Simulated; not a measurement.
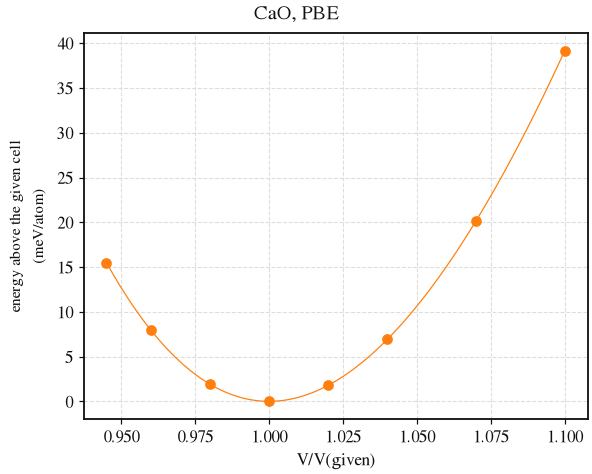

The figure shows the energy above the given cell against V/V(given) for CaO, space group Fm-3m (No. 225) (cell built by us, not taken from a database).

The given structure:
```
CELL_PARAMETERS angstrom
0.00000 2.41542 2.41542
2.41542 0.00000 2.41542
2.41542 2.41542 0.00000
ATOMIC_POSITIONS crystal
Ca 0.50000 0.50000 0.50000
O 0.00000 0.00000 0.00000
```

Computed with an electronic-structure code: plane-wave density functional theory, PAW datasets, Gaussian smearing 0.05 eV: equation of state, the given cell scaled in volume with shape and atoms relaxed at each volume (as far as symmetry leaves them free); third-order Birch-Murnaghan fit. Level: PBE, no spin polarisation.

PAW set soft_2; wave cutoff 420 eV; k mesh 12×12×12; symmetry use detected.

V(given) is 14.09 Å³/atom.

This calculation gives: equilibrium volume 14.09 Å³/atom and bulk modulus 105 GPa.

Now the level changes from PBE to r2SCAN, each curve being scaled from that level's own relaxed cell. The second calculation uses wave cutoff 500.0 eV and k mesh 8×8×8. Predict the effect.

The equilibrium volume falls from 14.09 to 13.78 Å³/atom (−2.2 %) and the bulk modulus rises from 105 to 117 GPa (+11 %).

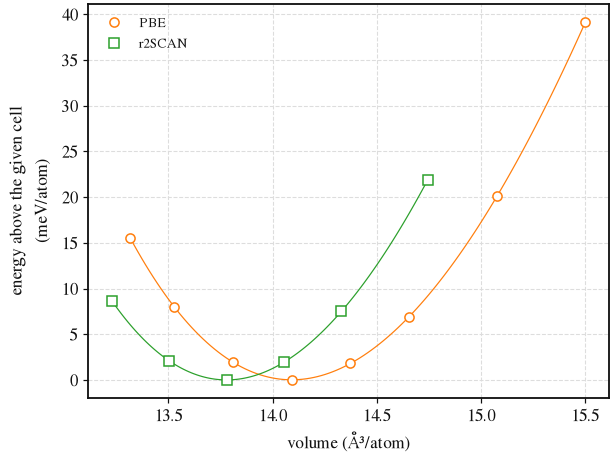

The two results together.

V0 and the bulk modulus come from third-order Birch–Murnaghan fits.

Wall times with 2 atoms in the input, where recorded: PBE single point (8 runs), 0.94 to 7.4 s each; r2SCAN single point (6 runs), 1.1 to 7.8 s each. They ran on 2 threads of Arm Neoverse V1. Launch command: `dft run input.yaml --threads 2 --pin off --max-ram 2662MiB --backend cpu --events-out ev --progress --plain --runs-dir out`. Each time covers all that its run computed. The hosts were shared with other jobs. The program was a development build.
